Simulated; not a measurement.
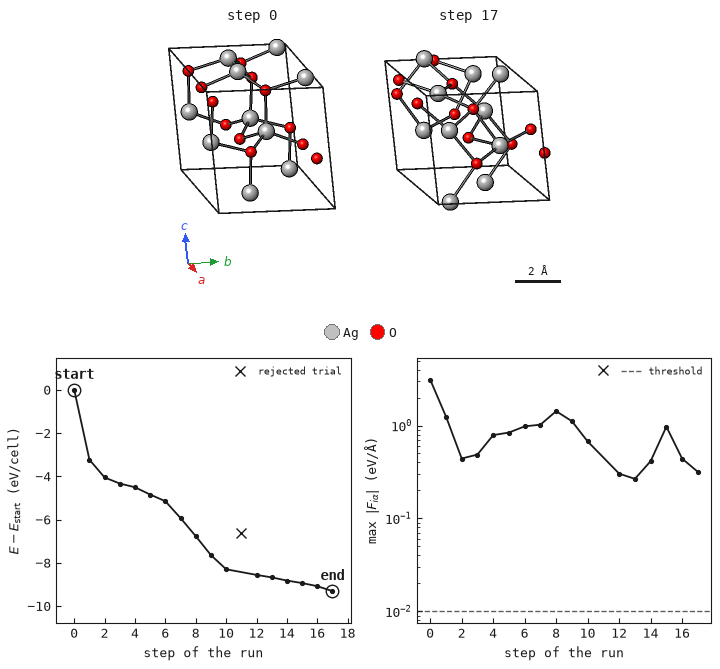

First and last geometry of a relaxation of crystalline Ag2O3 (built on the Al2S3-9 type type), with the history of the run. A ball-and-stick model of the conventional cell (2 times the calculation's cell), seen slightly off an axis. Lengths and directions refer to the drawn axes.

Level of theory: DFT, PBEsol, plane waves, PAW. Set-up: plane-wave cutoff 420 eV; k-point mesh 6 × 6 × 4; occupations fermi dirac; smearing width 0.03 eV; no spin polarisation; cell and atoms relaxed; force threshold 0.01 eV/Å; at most 120 steps.

What do the curves and the structures tell?

Answer. The run was cut off at its time limit before the relaxation converged, so the last structure is only a point on the way. The largest moves relative to the cell, 1.17 Å, are those of O atoms. By element the largest moves are O 1.17 Å, Ag 1.06 Å. The volume changes by −4.2 %, with a 9.347 → 10.213 Å (+9.3 %), b 5.365 → 5.126 Å (−4.5 %), c 5.834 → 5.324 Å (−8.7 %), β 121.4° → 121.0°. Among the contacts that change: Ag–O 4.399 → 2.029 Å, Ag–O 3.742 → 2.134 Å, Ag–O 3.774 → 2.350 Å, Ag–O 1.808 → 2.749 Å. New near contacts form, among them: Ag–O (3.74 → 2.13 Å), Ag–O (3.77 → 2.35 Å), Ag–O (4.40 → 2.03 Å). Near contacts open, among them: Ag–O (1.81 → 2.75 Å). Among the angles between lasting bonds that change: O–Ag–O 104.0° → 170.2°, O–Ag–O 111.0° → 166.1°, O–Ag–O 109.1° → 75.4°. The space group stays Cc (No. 9). After 16 accepted moves (17 points after the start) the energy has fallen by 9.305 eV per cell of the calculation. Largest force component: 3.1 eV/Å at the start, 0.32 eV/Å at the end. Pressure: 48.30 GPa at the start and 0.66 GPa at the end. The line search rejected the trial step at point 11 of the run, counted from 0.

```csv
step,"E − E(0), meV/atom","largest force component, eV/Å","pressure, GPa","volume, Å³/atom",note
0,0.00,3.1134,48.30,12.478,
1,-322.77,1.2508,17.36,13.999,
2,-404.82,0.4413,3.37,15.106,
3,-432.97,0.4870,-2.06,15.339,
4,-450.11,0.7888,-4.94,15.307,
5,-483.89,0.8405,-5.25,15.110,
6,-514.77,0.9797,-6.93,15.042,
7,-592.71,1.0213,-5.18,14.711,
8,-676.38,1.4275,-4.15,14.298,
9,-764.08,1.1133,-2.96,13.766,
10,-829.36,0.6738,0.25,13.246,
11,-662.35,3.9805,20.44,12.253,rejected
12,-855.41,0.3034,-0.10,13.063,
13,-866.94,0.2665,0.49,12.774,
14,-881.65,0.4136,0.64,12.321,
15,-893.19,0.9719,4.16,11.688,
16,-907.52,0.4402,2.32,11.779,
17,-930.49,0.3169,0.66,11.951,
```

Cost: the PBEsol relaxation behind this (10 atoms in its input) was stopped at its time limit after 5.7 min of wall time on 4 threads of Intel Xeon at 2.5 GHz (Skylake/Cascade Lake), with a peak memory of 0.68 GiB. The command was `dft run input.yaml --threads 4 --pin off --max-ram 4608MiB --backend cpu --events-out ev --progress --plain --runs-dir out`. The host was shared, so the time is rough. The program was a development build.
